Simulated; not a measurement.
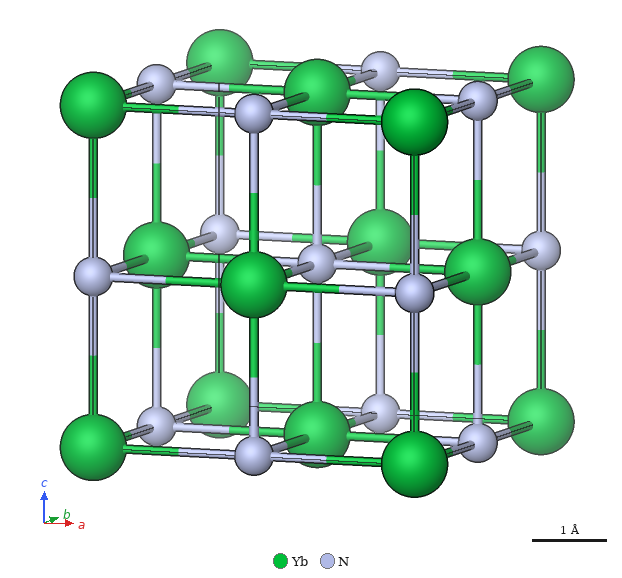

Ball-and-stick representation of a periodic structure, projected slightly off an axis. The wireframe shows the conventional unit cell. Cell: a = 4.69 Å, b = 4.69 Å, c = 4.69 Å, α = 90.00°, β = 90.00°, γ = 90.00°.

Shown is a generated cell, made by putting these elements into a known structure type (the compound may or may not exist in this form), as it stood before any relaxation. It was run through an electronic-structure code as a DFT input.

Question: Summary of the structure:

Answer: The solid is YbN. The symmetry is that of Fm-3m (No. 225), on a face-centred cubic lattice. It adopts the structure known as rock salt (NaCl type). The cell has 8 atoms, namely 4 Yb, 4 N. The neighbours of Yb are six N in an octahedral arrangement at about 2.3 Å. Around each N lie six Yb in an octahedral arrangement at about 2.3 Å. The bonds build a three-dimensional framework.

Level of theory and settings: unnamed code, DFT, PAW plane waves, r2SCAN+U, spin-orbit, E_cut = 500 eV, k-points about 0.26 Å⁻¹ apart, Fermi-Dirac smearing of 0.1 eV, U = 2.90 eV and J = 0.78 eV on Yb f, no moments seeded, so the run stays non-magnetic, spinor wavefunctions.

Question: What is the band gap, if any?

Answer: No gap: in this calculation bands cross the Fermi level.

Question: What are the atomic charges by Bader's partition?

Answer: Yb +1.74 e; N -1.74 e.

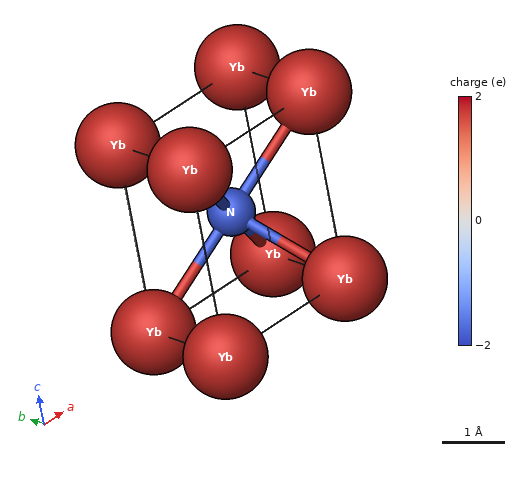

The atoms coloured by those charges. The run's cell of 2 atoms is drawn, so axes and origin can differ from the first picture.

Question: Can this geometry be taken as optimised?

Answer: No. All forces vanish to within 0.01 eV/Å. The pressure is 10.0 GPa, so the cell would expand.

Timing: the run behind this (2 atoms in its input) needed 14 s of wall time on 2 threads (processor not recorded). The program was a development build.
